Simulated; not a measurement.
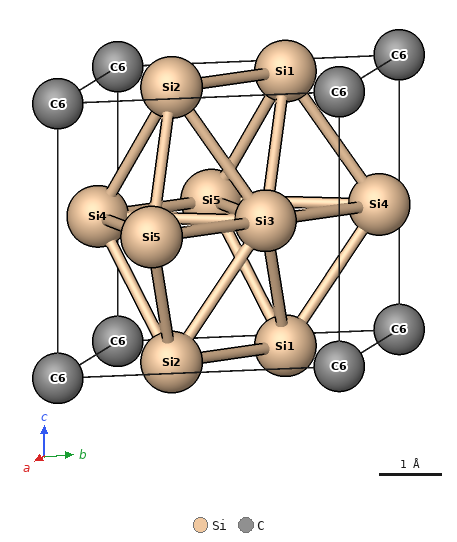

Fig. 1: The input geometry of the first run (ball-and-stick view of the cell of the calculation, seen slightly off an axis; atoms are numbered from 1 in the order of the input). An atom can appear more than once, as a periodic image.

## Si₅C: a changed input and its effect

System: Si₅C (P-62m, 6 atoms in the cell).
Method of the first run: DFT PBE, scalar-relativistic, plane waves, PAW, spin-polarised.

The structure was made by a generator, so it may or may not be a known phase. Text and figures count atoms from 1; the logs count them from 0 in places.

Input file, the first run:
```yaml
crystal:
  lattice:
    - [4.78816763, 0.0, 0.0]
    - [-2.39408381, 4.1466748, 0.0]
    - [0.0, 0.0, 4.47214259]
  atoms:
    - { symbol: Si, position: [0.33333333, 0.66666667, 0.0] }
    - { symbol: Si, position: [0.66666667, 0.33333333, 0.0] }
    - { symbol: Si, position: [0.66666667, 0.66666667, 0.5] }
    - { symbol: Si, position: [0.33333333, 0.0, 0.5] }
    - { symbol: Si, position: [0.0, 0.33333333, 0.5] }
    - { symbol: C, position: [0.0, 0.0, 0.0], spin: 1.0 }
basis:
  ecutwfc: 420
kpoints:
  mp_grid: { grid: [6, 6, 4] }
hamiltonian:
  xc: pbe
scf:
  occupations: { method: gaussian, width: 0.1 }
  lower_state_search: "off"
output:
  forces: true
  stress: true
  eigenvalues: true
  populations: true
magnetization:
  spin_polarized: true
```

Command:
```bash
dft run input.yaml --threads 1 --pin off --max-ram 2560MiB --backend cpu --events-out ev --progress --plain --runs-dir out
```

Hardware: 1 thread of Intel Xeon @ 2.50GHz (Skylake/Cascade Lake), 189 GiB of memory available, shared host.

Output, shortened to warnings, some set-up lines, iterations and results (the first run):
```
WARN: the starting moments were not kept: the SCF closed with an absolute magnetisation of 2.7e-5 μB, where they sum to 1 μB in size (1 site). That is at most 0.1 of that sum. Measured as dr2_m measures the in/out step, that magnetisation stands 8.9e-11 eV from none, at or under the dr2_threshold of 1.0e-7 eV: it is no larger than a step whose dr2_m would equal this threshold. The system may hold …
Basis set: ecut = 420 eV, 1707 PW (Γ), exchange–correlation on 72×72×60 points (8 copies of the dense FFT grid, shifted against one another)
Symmetry: 12 space group operations
k-points: 21 of 144 (time reversal used)
Initial density: superposition of atomic densities (chi_scale 0.1, normalization cell, long waves kept (reshape's long-wave potential 0.03 eV rms))
[...]
SCF iter   1: F=—  HF=-3422.981635 eV  |F-HF|=—  |Δ(HF+E_count)|=         —  Δρ=1.70e-2 (↑1.70e-2 ↓1.11e-2)  dr2=5.65e-1  dr2_m=6.63e-2  M=0.540 μB ∫|m|=0.578 μB  β_m=0.30  …
SCF iter   2: F=—  HF=-3422.951296 eV  |F-HF|=—  |Δ(HF+E_count)|=   3.03e-2  Δρ=1.16e-2 (↑1.16e-2 ↓9.60e-3)  dr2=2.55e-1  dr2_m=3.99e-2  M=0.534 μB ∫|m|=0.561 μB  β_m=0.30  …
SCF iter   3: F=—  HF=-3422.917116 eV  |F-HF|=—  |Δ(HF+E_count)|=   3.42e-2  Δρ=7.26e-3 (↑5.76e-3 ↓7.26e-3)  dr2=4.76e-2  dr2_m=2.51e-2  M=0.520 μB ∫|m|=0.539 μB  β_m=0.30  …
SCF iter   4: F=—  HF=-3422.918860 eV  |F-HF|=—  |Δ(HF+E_count)|=   1.74e-3  Δρ=5.20e-3 (↑5.20e-3 ↓4.69e-3)  dr2=1.34e-3  dr2_m=1.97e-2  M=0.487 μB ∫|m|=0.500 μB  β_m=0.30  …
SCF iter   5: F=—  HF=-3422.928779 eV  |F-HF|=—  |Δ(HF+E_count)|=   9.92e-3  Δρ=4.29e-3 (↑4.29e-3 ↓4.18e-3)  dr2=6.25e-4  dr2_m=1.45e-2  M=0.462 μB ∫|m|=0.471 μB  β_m=0.30  …
[... 9 lines ...]
SCF iter  15: F=—  HF=-3422.961006 eV  |F-HF|=—  |Δ(HF+E_count)|=   6.48e-6  Δρ=1.32e-5 (↑1.18e-5 ↓1.32e-5)  dr2=2.84e-8  dr2_m=1.22e-7  M=-0.001 μB ∫|m|=0.001 μB  β_m=0.97  …
SCF iter  16: F=-3422.961007 eV  HF=-3422.961007 eV  |F-HF|=1.38e-8  |Δ(HF+E_count)|=   2.97e-7  Δρ=4.29e-6 (↑4.29e-6 ↓4.12e-6)  dr2=6.14e-9  dr2_m=1.39e-8  M=-0.001 μB …
SCF iter  17: F=-3422.961007 eV  HF=-3422.961007 eV  |F-HF|=8.27e-10  |Δ(HF+E_count)|=   4.56e-8  Δρ=1.01e-6 (↑9.43e-7 ↓1.01e-6)  dr2=1.21e-10  dr2_m=7.55e-10  M=-0.000 μB …
SCF iter  18: F=-3422.961007 eV  HF=-3422.961007 eV  |F-HF|=6.37e-12  |Δ(HF+E_count)|=   2.88e-9  Δρ=1.85e-7 (↑1.25e-7 ↓1.85e-7)  dr2=3.84e-11  dr2_m=1.60e-11  M=-0.000 μB …
SCF 1 converged in 18 iterations: F = -3422.961007 eV  dr2 = 3.84e-11
SCF converged after 18 iterations
Magnetization: -0.0000 μB (12.0000 up, 12.0000 down)
Absolute magnetization: 0.0000 μB (∫|ρ↑−ρ↓|, with the PAW one-centre terms)
Spin contamination: 0.0000 ħ² per cell (⟨S²⟩ above its minimum at these occupations)
Per-site moments (μB) at R_I (Å): [(-2.208131579495282e-6, 1.1332426263173205), (-2.20813157950631e-6, 1.1332426263173205), (-1.6294079759798043e-6, 1.133242620579956), (-1.629407975986299e-6, 1.133242620579956), (-1.6294079759899994e-6, 1.133242620579956), (-1.1997987626628238e-5, …
Free energy (F): -3422.961007 eV
Harris-Foulkes:  -3422.961007 eV  (|F-HF|=6.37e-12)
Internal energy: -3422.934518 eV  (E = F + TS)
E sigma→0 (E₀):  -3422.947762 eV
Entropy (-TS):   -0.026489 eV (-4.415 meV/atom)
Fermi energy:    9.064350 eV
--- Per-component energies (eV) ---
  E_band       = 87.319444
  E_kinetic    = 270.595100
  E_local      = -77.156775  (includes V_loc(G=0)·N_el)
  E_nonlocal   = 153.662548
  E_hartree    = 21.099494
  E_xc         = -320.944895
  E_vxc        = -289.079245  (∫ρ·V_xc dr)
  E_paw        = -2657.115478  (= ΣΔE_a)
  E_vpaw       = -12.901236  (= ΣTr[D̂ρ^β])
  E_aug_tail   = 0.000040  (compensation charges beyond the density's cutoff)
  E_ewald      = -813.074552
  E_smearing   = -0.026489  (= −TS)
  E_closure    = -0.000000  (closes the sum)
  Σ components = -3422.961007   (vs F -3422.961007, Δ=0.00e0)
--- Forces (eV/Å), atoms counted from 1 ---
  atom   1  Si     0.00000000    -0.00000000    -0.00000000
  atom   2  Si    -0.00000000    -0.00000000    -0.00000000
  atom   3  Si     0.22026863     0.38151647     0.00000000
  atom   4  Si    -0.44053727     0.00000000     0.00000000
  atom   5  Si     0.22026863    -0.38151647     0.00000000
  atom   6  C      0.00000000    -0.00000000     0.00000000
  max |Σ_I F_I| component: 1.20e-16 eV/Å
--- Stress (GPa, compression-positive) ---
      -11.699946      -0.000000       0.000000
        0.000000     -11.699946      -0.000000
        0.000000      -0.000000      -8.781494
  P = ⅓ Tr σ = -10.7271 GPa (-107.271 kbar)
--- Löwdin populations: 6 sites ---
  site symbol       q [e]    m [muB]
     0     Si      3.8147    -0.0000
     1     Si      3.8147    -0.0000
     2     Si      3.7981    -0.0000
     3     Si      3.7981    -0.0000
     4     Si      3.7981    -0.0000
     5      C      4.5291    -0.0000
  spilling = 0.018639 (of n_electrons = 24.000000)
```

For the second run the input was changed thus:
```diff
-    - { symbol: C, position: [0.0, 0.0, 0.0], spin: 1.0 }
+    - { symbol: C, position: [0.0, 0.0, 0.0] }
-  populations: true
-magnetization:
-  spin_polarized: true
```

What does this change do to the results?

The energy is the same within 0.01 meV per atom. The SCF takes 6 iterations against 18. On the same kind of shared host the second run took about 0.21 times as long. The two runs start from different initial densities, which also moves the count.

Output, shortened to warnings, some set-up lines, iterations and results (the second run):
```
Basis set: ecut = 420 eV, 1707 PW (Γ), exchange–correlation on 72×72×60 points (8 copies of the dense FFT grid, shifted against one another)
Symmetry: 12 space group operations
k-points: 21 of 144 (time reversal used)
Initial density: superposition of atomic densities (neutral atoms: chi_scale 0, normalization atom), corrected by the library's trained network
[...]
SCF iter   1: F=—  HF=-3422.960313 eV  |F-HF|=—  |Δ(HF+E_count)|=         —  Δρ=2.89e-3  dr2=7.26e-3  ethr=1.77e-3  ⟨swp⟩=6.0  Hψ=2114  notcnv=0
SCF iter   2: F=—  HF=-3422.960806 eV  |F-HF|=—  |Δ(HF+E_count)|=   4.93e-4  Δρ=1.71e-3  dr2=2.38e-3  ethr=3.03e-5  ⟨swp⟩=1.5  Hψ=595  notcnv=0
SCF iter   3: F=—  HF=-3422.960951 eV  |F-HF|=—  |Δ(HF+E_count)|=   1.44e-4  Δρ=1.56e-4  dr2=2.02e-5  ethr=9.91e-6  ⟨swp⟩=2.7  Hψ=604  notcnv=0
SCF iter   4: F=—  HF=-3422.961006 eV  |F-HF|=—  |Δ(HF+E_count)|=   5.55e-5  Δρ=4.65e-5  dr2=1.48e-6  ethr=8.41e-8  ⟨swp⟩=1.6  Hψ=476  notcnv=0
SCF iter   5: F=-3422.961007 eV  HF=-3422.961007 eV  |F-HF|=8.20e-9  |Δ(HF+E_count)|=   4.37e-7  Δρ=6.35e-6  dr2=3.43e-8  ethr=6.16e-9  ⟨swp⟩=2.0  Hψ=605  notcnv=0
SCF iter   6: F=-3422.961007 eV  HF=-3422.961007 eV  |F-HF|=3.59e-11  |Δ(HF+E_count)|=   1.31e-9  Δρ=6.44e-7  dr2=2.93e-10  ethr=1.43e-10  ⟨swp⟩=4.4  Hψ=1561  notcnv=0
SCF 1 converged in 6 iterations: F = -3422.961007 eV  dr2 = 2.93e-10
SCF converged after 6 iterations
Free energy (F): -3422.961007 eV
Harris-Foulkes:  -3422.961007 eV  (|F-HF|=3.59e-11)
Internal energy: -3422.934518 eV  (E = F + TS)
E sigma→0 (E₀):  -3422.947762 eV
Entropy (-TS):   -0.026489 eV (-4.415 meV/atom)
Fermi energy:    9.064350 eV
--- Per-component energies (eV) ---
  E_band       = 87.319433
  E_kinetic    = 270.595077
  E_local      = -77.156753  (includes V_loc(G=0)·N_el)
  E_nonlocal   = 153.662592
  E_hartree    = 21.099457
  E_xc         = -320.944898
  E_vxc        = -289.079246  (∫ρ·V_xc dr)
  E_paw        = -2657.115481  (= ΣΔE_a)
  E_vpaw       = -12.901234  (= ΣTr[D̂ρ^β])
  E_aug_tail   = 0.000040  (compensation charges beyond the density's cutoff)
  E_ewald      = -813.074552
  E_smearing   = -0.026489  (= −TS)
  E_closure    = 0.000000  (closes the sum)
  Σ components = -3422.961007   (vs F -3422.961007, Δ=0.00e0)
--- Forces (eV/Å), atoms counted from 1 ---
  atom   1  Si     0.00000000    -0.00000000    -0.00000000
  atom   2  Si    -0.00000000    -0.00000000    -0.00000000
  atom   3  Si     0.22026861     0.38151642     0.00000000
  atom   4  Si    -0.44053722     0.00000000     0.00000000
  atom   5  Si     0.22026861    -0.38151642     0.00000000
  atom   6  C      0.00000000    -0.00000000     0.00000000
  max |Σ_I F_I| component: 1.83e-16 eV/Å
--- Stress (GPa, compression-positive) ---
      -11.699937      -0.000000       0.000000
       -0.000000     -11.699937      -0.000000
        0.000000      -0.000000      -8.781501
  P = ⅓ Tr σ = -10.7271 GPa (-107.271 kbar)
```

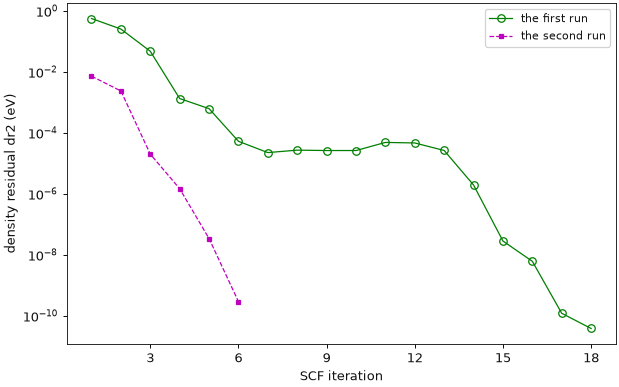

Fig. 2: Convergence of the two runs: density residual dr2 against the SCF iteration. The first run takes 18 iterations in all, and the second run takes 6.

The two runs side by side:

```csv
quantity,the first run,the second run
outcome,converged,converged
free energy per atom (eV),−570.4935,−570.4935
"energy per atom, smearing taken to zero (eV)",−570.4913,−570.4913
gap on the mesh (eV),0.00,0.00
net moment of the cell (μB),0.00,–
absolute moment of the cell (μB),0.00,–
pressure (GPa),−10.73,−10.73
largest force (eV/Å),0.441,0.441
SCF iterations,18,6
irreducible k-points,21,21
plane waves at Γ,1707,1707
wall time (shared host),29 s,6.2 s
```

For both runs: The cell is under a tension of 10.7 GPa at this level, so it is not at its volume of zero pressure. For the first run: Warnings: starting moments were lost or changed.
